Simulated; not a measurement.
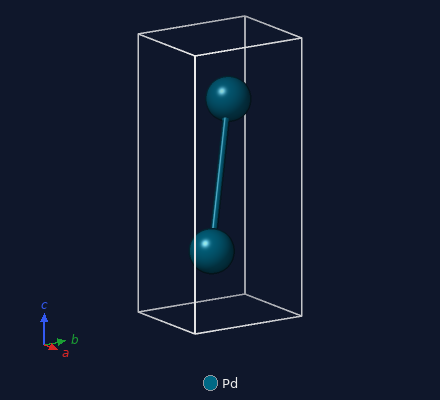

Pd (P6_3/mmc, No. 194): the geometry relaxed at fixed volume with the program, DFT r2SCAN, scalar-relativistic, plane waves, PAW; the starting structure was generated, so it need not be a known form of this composition.

```
Pd
1.0
     2.73560    0.00000    0.00000
    -1.36780    2.36910    0.00000
     0.00000    0.00000    4.62651
Pd
2
Cartesian
  0.0000 1.5794 3.4699
  1.3678 0.7897 1.1566
```

Q: What will an integrated-DPC-like image along [001] show? Simulated as the projected potential of neutral atoms (B = 0.5 Å²) blurred by a 0.62 Å probe, the thin-sample limit of integrated differential phase contrast. Shot noise was added.

A: The columns repeat on a hexagonal net with a repeat of 2.74 Å (plane group p6mm). All columns are alike (Pd). The shortest distance between visible columns is 1.58 Å in projection. Along the beam the structure repeats every 4.63 Å (by the cell; the image doesn't show it).

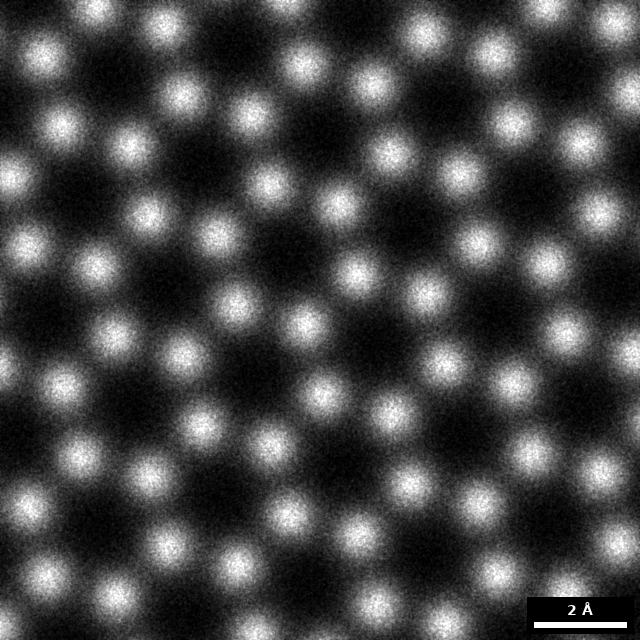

The simulated image.

Time and hardware: the r2SCAN fixed-volume relaxation behind this (2 atoms in its input) needed 22 s of wall time on 2 threads (processor not recorded). The program was a development build.
